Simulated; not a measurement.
ZnPtC6N6

ZnPtC6N6, 56 atoms, a = 10.75 Å, b = 10.75 Å, c = 10.75 Å, α = 90.00°, β = 90.00°, γ = 90.00°.

Space group Fm-3m; a structure generated by program, which may or may not match a known phase.

All numbers below come from an electronic-structure code, DFT PBE, scalar-relativistic, plane waves, PAW.

**What can the converged valence pseudo-density and electron localisation function tell about the bonding?**

C–N (1.17 Å): the density is about 3.4 e/Å³ at the midpoint; the ELF peaks at about 0.85 between the atoms (inside overlapping PAW spheres, so only a guide) (a multiple bond).
Pt–N (1.99 Å): ρ is about 0.98 e/Å³ halfway; the ELF peaks at about 0.90 in the valence shell of N, 0.6 Å from its nucleus, and is about 0.25 at the midpoint.
Zn–C (2.22 Å): ρ at the midpoint is about 0.41 e/Å³; the ELF peaks at about 0.95 in the valence shell of C, 0.6 Å from its nucleus, and is about 0.30 at the midpoint.

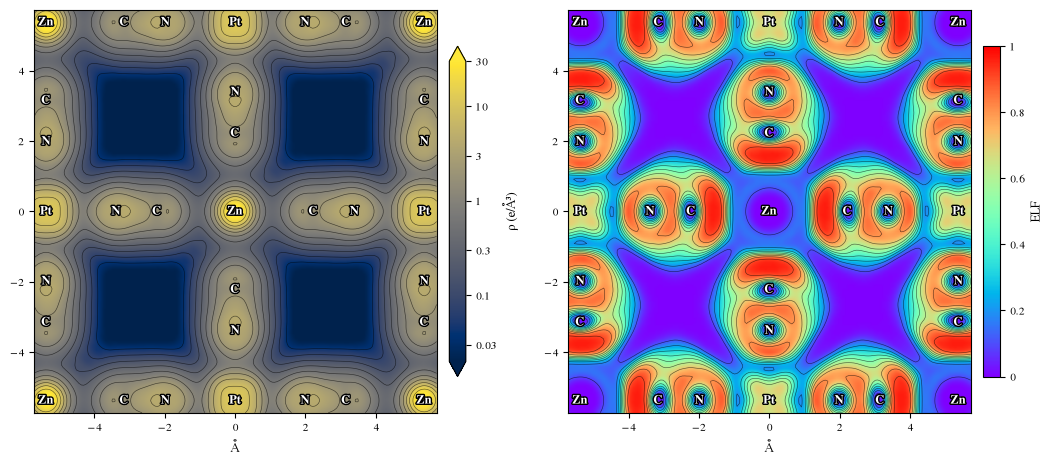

Computed valence pseudo-density and electron localisation function on the (010) plane of the conventional cell, in this order. 

In a PAW calculation such maps are meaningful between the atoms, not at the nuclei.

Time and hardware: the PBE cell relaxation behind this (14 atoms in its input) took 24 s of wall time on one thread of Intel Xeon Platinum 8488C (Sapphire Rapids), with a peak memory of 0.76 GiB. Command: `dft run input.yaml --threads 1 --pin off --max-ram 2560MiB --backend cpu --events-out ev --progress --plain --runs-dir out`. The host was shared, and the program was a development build.
